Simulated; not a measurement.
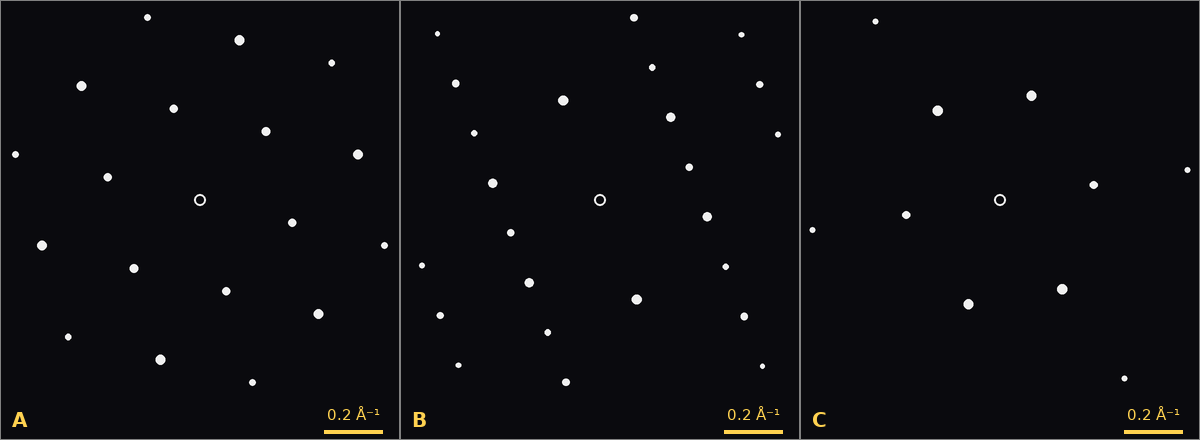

Kinematic zone-axis patterns, calculated for 300 keV electrons with B = 0.5 Å².

All three come from Hg, space group P6_3/mmc (No. 194), a = 3.47 Å, c = 5.38 Å (hexagonal axes). Structure: coordinates from a relaxation at fixed volume with DFT r2SCAN, scalar-relativistic, plane waves, PAW; the starting structure was generated, so it need not be a known form of this composition.

Assign the zone axes [001], [100], [101] to A, B and C.

A is [001]: hexagonal net of 1 -1 0 at d = 3.01 Å and 1 0 0 at d = 3.01 Å, at 60.0°. B is [100]: rectangular net of 0 0 1 (itself extinct) at d = 5.38 Å and 0 1 0 at d = 3.01 Å, at 90.0°. C is [101]: centred rectangular net of 0 1 0 at d = 3.01 Å and 1 0 -1 at d = 2.63 Å, at 64.1°.

Time and hardware: the r2SCAN fixed-volume relaxation behind this (2 atoms in its input) took 30 s of wall time on 2 threads (processor not recorded). The program was a development build.
